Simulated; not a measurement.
Nudged elastic band of Mo$_{4}$Te$_{8}$HF (part 3 of 3)

Mo$_{4}$Te$_{8}$HF (slab, 14 atoms in the cell); DFT PBE-D3(BJ), scalar-relativistic, plane waves, PAW, PAW set soft_1, no spin polarisation; cutoff 420 eV, 2×2×1 k-mesh, Fermi–Dirac smearing of 0.05 eV. It belongs to a series of runs on one base structure; here: band between the two ends.

Geometry of the input (Å; fractional positions):
```
7.1000  0.0000  0.0000
-3.5500  6.1488  0.0000
0.0000  0.0000  16.1500
Mo 0.0171  0.0339  0.1548
Te 0.3501  0.2001  0.2667
Te 0.3503  0.2003  0.0431
Mo 0.0151  0.5328  0.1549
Te 0.3500  0.6997  0.2649
Te 0.3502  0.7001  0.0438
Mo 0.5177  0.0352  0.1548
Te 0.8502  0.2000  0.2667
Te 0.8503  0.2003  0.0431
Mo 0.5179  0.5328  0.1549
Te 0.8505  0.7008  0.2666
Te 0.8504  0.7005  0.0432
F  0.4750  -0.0497  0.4560
H  0.4248  -0.1519  0.4123
```

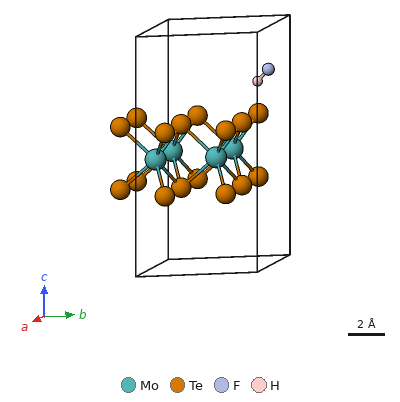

The input geometry (ball-and-stick view of the cell of the calculation, with the vacuum cut short, seen slightly off an axis; bonded neighbours outside the cell are drawn too).

Output, continued
```
  k-point 2: bands = ["-58.5301", "-58.4910", "-58.4278", "-58.2172", "-34.8317", "-34.8158", "-34.7709", "-34.7382", "-34.7288", "-34.4072", "-34.4009", "-34.3489", "-34.3308", "-34.3248", "-34.3213", "-34.2970", "-34.2724", "-34.2667", "-34.2637", "-34.2597", "-34.2312", "-34.2241", "-34.2227", "-34.2129", "-34.2083", "-34.2065", "-34.2026", "-34.2006", "-34.1967", "-34.1767", "-34.1759", "-34.1677", "-34.1671", "-34.1640", "-34.1583", "-34.1521", "-34.1452", "-34.1404", "-34.1296", "-34.1264", "-34.1247", "-34.1166", "-34.1105", "-34.0932", "-32.6852", "-32.6126", "-32.6008", "-32.5978", "-32.5741", "-32.5345", "-32.5143", "-32.5089", "-32.4807", "-32.3325", "-32.3123", "-32.2810", "-18.7837", "-9.7992", "-9.5973", "-9.1172", "-8.8835", "-8.4836", "-8.4332", "-8.2154", "-8.0842", "-3.3554", "-2.4238", "-2.2988", "-2.0544", "-1.9772", "-1.8668", "-1.6166", "-1.3962", "-1.0997", "-0.9841", "-0.8634", "-0.7446", "-0.7072", "-0.6564", "-0.5727", "-0.4919", "-0.0616", "0.0798", "0.3405", "0.5095", "0.6412", "0.9302", "0.9929", "1.1079", "1.2103", "1.2565", "1.4400", "1.4832", "1.6477", "1.9741", "2.0574", "3.1626", "3.5487", "3.5921", "3.8540", "3.9692", "4.0993", "4.1955", "4.2518", "4.4130", "4.4758", "4.5259", "4.9516", "5.5978", "5.6853", "5.8822", "6.1663", "7.2191", "7.5715", "7.6278", "7.9109"]
  k-point 3: bands = ["-58.5302", "-58.4908", "-58.4278", "-58.2172", "-34.8319", "-34.8157", "-34.7709", "-34.7382", "-34.7288", "-34.4068", "-34.4006", "-34.3488", "-34.3315", "-34.3245", "-34.3211", "-34.2968", "-34.2726", "-34.2660", "-34.2644", "-34.2579", "-34.2302", "-34.2259", "-34.2256", "-34.2124", "-34.2069", "-34.2065", "-34.2030", "-34.2006", "-34.1990", "-34.1755", "-34.1744", "-34.1682", "-34.1671", "-34.1642", "-34.1596", "-34.1502", "-34.1453", "-34.1414", "-34.1299", "-34.1258", "-34.1249", "-34.1161", "-34.1106", "-34.0930", "-32.6844", "-32.6117", "-32.6003", "-32.5963", "-32.5758", "-32.5220", "-32.5151", "-32.5067", "-32.5001", "-32.3324", "-32.3091", "-32.2806", "-18.7836", "-9.9640", "-9.4920", "-9.0614", "-8.7971", "-8.5573", "-8.4160", "-8.1273", "-8.0975", "-4.0248", "-2.3960", "-2.1461", "-2.0083", "-1.9472", "-1.8767", "-1.6754", "-1.1237", "-1.0513", "-0.8774", "-0.8302", "-0.8203", "-0.7203", "-0.6127", "-0.5456", "-0.4457", "-0.0695", "0.2452", "0.4147", "0.5904", "0.5976", "0.8118", "0.9682", "1.1176", "1.2579", "1.3357", "1.3768", "1.5038", "1.7209", "1.9333", "2.0096", "3.1306", "3.5794", "3.7981", "3.8529", "4.0077", "4.0752", "4.1604", "4.3005", "4.3964", "4.4617", "4.5141", "4.9878", "5.4213", "5.6831", "5.8375", "6.0514", "6.2252", "7.5887", "7.6388", "7.9340"]
this run last wrote the band of iteration 25 to [file]
--- NEB band (7 images, 25 band iterations, 3287 SCF iterations) ---
  forward barrier  = 2.613542 eV
  backward barrier = 1.406160 eV
  lagrangian_above_aufbau_ev (what the smearing adds, to first order; not taken off the barriers): saddle image -0.000044 eV, end points -0.000000 and -0.000001 eV
  climbing image's point = of a kind that is not told: the force calls were inconclusive, a negative curvature could not be distinguished from the path's own, the only one lies far off the path, or fixed occupations may fill a level only in part (lowest curvatures found: -1.17 and 0.61 eV/Å²)
  energies are F+E_penalty+E_count in eV, relative to image 0
  image     s (Å)  Δ vs image 0  max|band force component| (eV/Å)
      0    0.0000      0.000000                                 —
      1    2.0503      0.004407                          2.428e-2
      2    4.0838      0.105715                          2.866e-2
  *   3    6.1166      2.613542                          3.215e-3
      4    7.6695      2.049268                          7.525e-3
      5    9.2224      2.360779                          2.328e-3
      6   10.7754      1.207382                                 —
  climbing-image geometry (image 3):
  cell:  # Å, volume = 705.0499 Å³
    - [7.1, 0.0, 0.0]
    - [-3.55, 6.14878, 0.0]
    - [0.0, 0.0, 16.15]
  atoms:
    - { symbol: Mo, position: [-0.008745791494723931, -0.013576136441199139, 0.15639857716725836] }
    - { symbol: Te, position: [0.32481172829858296, 0.15326166733609095, 0.2709973915567231] }
    - { symbol: Te, position: [0.327208117416863, 0.15536997401462962, 0.0465013252298935] }
    - { symbol: Mo, position: [-0.0245572756850225, 0.4893260335149882, 0.15930828530247693] }
    - { symbol: Te, position: [0.31802148147228665, 0.6508334304104028, 0.26908129095733435] }
    - { symbol: Te, position: [0.3189120784005841, 0.6554197236951174, 0.05007908867511612] }
    - { symbol: Mo, position: [0.4941972457647353, -0.0036466117794710868, 0.15936356549100433] }
    - { symbol: Te, position: [0.8443845874411977, 0.16543712390285537, 0.27680727018586937] }
    - { symbol: Te, position: [0.823428292710486, 0.1578559884586627, 0.047350861276211534] }
    - { symbol: Mo, position: [0.4919308364171143, 0.48584272474152984, 0.15935237156739307] }
    - { symbol: Te, position: [0.8214712919854421, 0.6610462011745927, 0.27196591073253223] }
    - { symbol: Te, position: [0.8189276088858402, 0.6548381171233085, 0.04531990354870169] }
    - { symbol: F, position: [0.6845889298126893, 0.28556798484604695, 0.3707949875377538] }
    - { symbol: H, position: [0.6085812085739241, -0.06350320599755613, 0.31203504077173094] }
```

The last band as extended XYZ (Å, eV, eV/Å)
```
14
Lattice="7.1000 0.0000 0.0000 -3.5500 6.1488 0.0000 0.0000 0.0000 16.1500" Properties=species:S:1:pos:R:3:forces:R:3 image=0 energy=-76497.12883
Mo    0.0009    0.2084    2.4993    0.0004  -0.0014   0.0011
Te    1.7757    1.2303    4.3066   -0.0016  -0.0027  -0.0013
Te    1.7762    1.2315    0.6966    0.0003   0.0012  -0.0004
Mo   -1.7839    3.2758    2.5016    0.0007   0.0014   0.0028
Te    0.0013    4.3021    4.2776   -0.0026  -0.0007  -0.0072
Te    0.0008    4.3051    0.7074    0.0008  -0.0002   0.0011
Mo    3.5510    0.2163    2.5007   -0.0006  -0.0012   0.0008
Te    5.3263    1.2300    4.3067    0.0014   0.0007  -0.0013
Te    5.3257    1.2317    0.6966   -0.0002   0.0004   0.0003
Mo    1.7858    3.2758    2.5014   -0.0005   0.0007  -0.0006
Te    3.5506    4.3090    4.3059    0.0034   0.0009   0.0003
Te    3.5511    4.3069    0.6971   -0.0006  -0.0003   0.0004
F     3.5490   -0.3055    7.3639    0.0015  -0.0217  -0.0227
H     3.5553   -0.9341    6.6587   -0.0023   0.0227   0.0268
14
Lattice="7.1000 0.0000 0.0000 -3.5500 6.1488 0.0000 0.0000 0.0000 16.1500" Properties=species:S:1:pos:R:3:forces:R:3 image=1 energy=-76497.12443
Mo   -0.1503    0.0965    2.4492   -0.0012  -0.0025   0.0022
Te    1.6186    1.1274    4.2527   -0.0019  -0.0030   0.0011
Te    1.6171    1.1264    0.6455   -0.0005  -0.0013   0.0007
Mo   -1.9352    3.1847    2.4491   -0.0012  -0.0025  -0.0002
Te   -0.1598    4.1976    4.2529   -0.0010  -0.0019   0.0002
Te   -0.1596    4.1993    0.6442   -0.0008  -0.0019   0.0003
Mo    3.3844    0.0947    2.4483   -0.0011  -0.0018   0.0009
Te    5.1674    1.1263    4.2291   -0.0013  -0.0022   0.0010
Te    5.1667    1.1257    0.6542   -0.0007  -0.0017   0.0022
Mo    1.6155    3.1763    2.4476   -0.0014  -0.0023   0.0002
Te    3.3889    4.2007    4.2540   -0.0016  -0.0022   0.0005
Te    3.3906    4.2010    0.6450   -0.0007  -0.0024   0.0000
F     4.5248   -0.3802    7.3204    0.0127   0.0148  -0.0085
H     4.7900    0.2008    6.6263    0.0007   0.0109  -0.0008
14
Lattice="7.1000 0.0000 0.0000 -3.5500 6.1488 0.0000 0.0000 0.0000 16.1500" Properties=species:S:1:pos:R:3:forces:R:3 image=2 energy=-76497.02312
Mo   -0.0031   -0.0932    2.4423    0.0070  -0.0055  -0.0299
Te    1.7408    0.9480    4.2601    0.0008  -0.0031  -0.0350
Te    1.7561    0.9565    0.6508   -0.0003  -0.0040  -0.0297
Mo   -1.8059    3.0162    2.4635    0.0237  -0.0016  -0.0335
Te   -0.0265    4.0319    4.2679    0.0097   0.0037  -0.0239
Te   -0.0284    4.0283    0.6637    0.0097  -0.0045  -0.0378
Mo    3.5158   -0.0728    2.4585    0.0030  -0.0121  -0.0302
Te    5.3376    0.9414    4.2033   -0.0030  -0.0173  -0.0695
Te    5.3026    0.9544    0.6658    0.0073  -0.0069  -0.0311
Mo    1.7482    3.0004    2.4631    0.0002  -0.0004  -0.0304
Te    3.5207    4.0248    4.2720    0.0103  -0.0127  -0.0338
Te    3.5209    4.0133    0.6497    0.0096  -0.0057  -0.0264
F     3.7001    1.0768    6.8902   -0.0461  -0.1238   0.1940
H     4.2735    0.6446    6.2656   -0.0322   0.1938   0.2173
14
Lattice="7.1000 0.0000 0.0000 -3.5500 6.1488 0.0000 0.0000 0.0000 16.1500" Properties=species:S:1:pos:R:3:forces:R:3 image=3 energy=-76494.51529
Mo   -0.0139   -0.0835    2.5258    0.0000   0.0003  -0.0002
Te    1.7621    0.9424    4.3766   -0.0001  -0.0003  -0.0006
Te    1.7716    0.9553    0.7510    0.0000   0.0000   0.0001
Mo   -1.9115    3.0088    2.5728   -0.0002  -0.0013  -0.0008
Te   -0.0525    4.0018    4.3457    0.0002   0.0008   0.0001
Te   -0.0625    4.0300    0.8088    0.0001  -0.0001   0.0002
Mo    3.5217   -0.0224    2.5737   -0.0001   0.0003  -0.0002
Te    5.4078    1.0172    4.4704   -0.0025  -0.0013   0.0032
Te    5.2860    0.9706    0.7647    0.0000   0.0001   0.0003
Mo    1.7680    2.9873    2.5735   -0.0001   0.0001  -0.0004
Te    3.4857    4.0646    4.3922   -0.0003   0.0001   0.0001
Te    3.4897    4.0265    0.7319    0.0000  -0.0001   0.0000
F     3.8468    1.7559    5.9883    0.0015  -0.0013  -0.0007
H     4.5464   -0.3905    5.0394    0.0016   0.0027  -0.0011
14
Lattice="7.1000 0.0000 0.0000 -3.5500 6.1488 0.0000 0.0000 0.0000 16.1500" Properties=species:S:1:pos:R:3:forces:R:3 image=4 energy=-76495.07957
Mo    0.1225   -0.1365    2.5070   -0.0127  -0.0046  -0.0068
Te    1.7311    0.9869    4.4334    0.0094  -0.0039  -0.0203
Te    1.9119    0.9144    0.7664   -0.0105  -0.0003  -0.0142
Mo   -1.6664    2.9457    2.5796   -0.0276   0.0070  -0.0170
Te    0.1278    3.9130    4.3771   -0.0136   0.0123  -0.0253
Te    0.1275    3.9844    0.7971   -0.0206   0.0032  -0.0075
Mo    3.6484   -0.0963    2.6190   -0.0108   0.0032  -0.0289
Te    5.5149    0.9155    4.3783   -0.0039  -0.0013  -0.0101
Te    5.4220    0.9019    0.7712   -0.0118   0.0045  -0.0111
Mo    1.9269    2.9538    2.5827   -0.0139   0.0029  -0.0191
Te    3.6839    3.9923    4.3915   -0.0208   0.0025  -0.0098
Te    3.6845    3.9488    0.7470   -0.0199   0.0057  -0.0196
F     3.4894    1.8199    5.9233    0.0452  -0.0189  -0.0063
H     3.4143    0.0138    4.3398    0.1114  -0.0123   0.1961
14
Lattice="7.1000 0.0000 0.0000 -3.5500 6.1488 0.0000 0.0000 0.0000 16.1500" Properties=species:S:1:pos:R:3:forces:R:3 image=5 energy=-76494.76805
Mo    0.0265   -0.0694    2.4725   -0.0117   0.0061   0.0037
Te    1.7700    0.9209    4.3647    0.0013  -0.0032   0.0003
Te    1.8140    0.9444    0.7240   -0.0108   0.0037   0.0037
Mo   -1.8078    2.9600    2.5512   -0.0139   0.0027   0.0048
Te   -0.0391    3.9140    4.3692   -0.0150   0.0050   0.0054
Te    0.0032    4.0036    0.7721   -0.0130   0.0029   0.0034
Mo    3.5696   -0.0713    2.5814   -0.0079   0.0037   0.0020
Te    5.4232    1.0584    4.4635   -0.0127   0.0135   0.0128
Te    5.3175    0.9379    0.7256   -0.0113   0.0048   0.0024
Mo    1.8046    2.9577    2.5485   -0.0132   0.0033   0.0038
Te    3.5488    4.0552    4.3406   -0.0127   0.0067   0.0027
Te    3.5466    4.0007    0.7241   -0.0135   0.0048   0.0036
F     3.7854    1.8411    5.9665    0.0195   0.0042   0.0084
H     4.6694   -0.6021    3.9078    0.1147  -0.0582  -0.0570
14
Lattice="7.1000 0.0000 0.0000 -3.5500 6.1488 0.0000 0.0000 0.0000 16.1500" Properties=species:S:1:pos:R:3:forces:R:3 image=6 energy=-76495.92145
Mo   -0.0412   -0.0968    2.5275   -0.0278  -0.0074   0.0154
Te    1.7419    0.9363    4.3873    0.0190  -0.0032   0.0092
Te    1.7884    0.9626    0.8065    0.0077  -0.0038  -0.0012
Mo   -1.8014    2.9883    2.6109   -0.0064  -0.0217   0.0251
Te   -0.0326    4.0107    4.4407    0.0094   0.0016  -0.0028
Te   -0.0281    4.0119    0.7856   -0.0059  -0.0025  -0.0156
Mo    3.5856   -0.0759    2.6109    0.0002   0.0145   0.0031
Te    5.3289    0.9708    4.4605    0.0084  -0.0213  -0.0060
Te    5.3013    0.9847    0.7497   -0.0037   0.0000  -0.0151
Mo    1.7888    3.0373    2.6114   -0.0049  -0.0040  -0.0007
Te    3.5682    4.0265    4.4574   -0.0158   0.0211  -0.0121
Te    3.5639    3.9897    0.7486    0.0068   0.0031  -0.0122
F     3.6315    1.9914    5.9889    0.0008   0.0133   0.0000
H     5.3298   -1.0927    2.6243    0.0122   0.0103   0.0129
```

Results in brief

| quantity | value |
| --- | --- |
| outcome | converged |
| barrier, forward | 2.614 eV |
| barrier, backward | 1.406 eV |
| electrons treated | 192 |
| hardware | 2 threads of Arm Neoverse V1, 24 GiB of memory available, shared host |
| wall time | 61 min (CPU time 1.9 h) |
| peak memory | 2.4 GiB |

The k-point mesh is coarse for a cell of this size, so the results may not be converged.
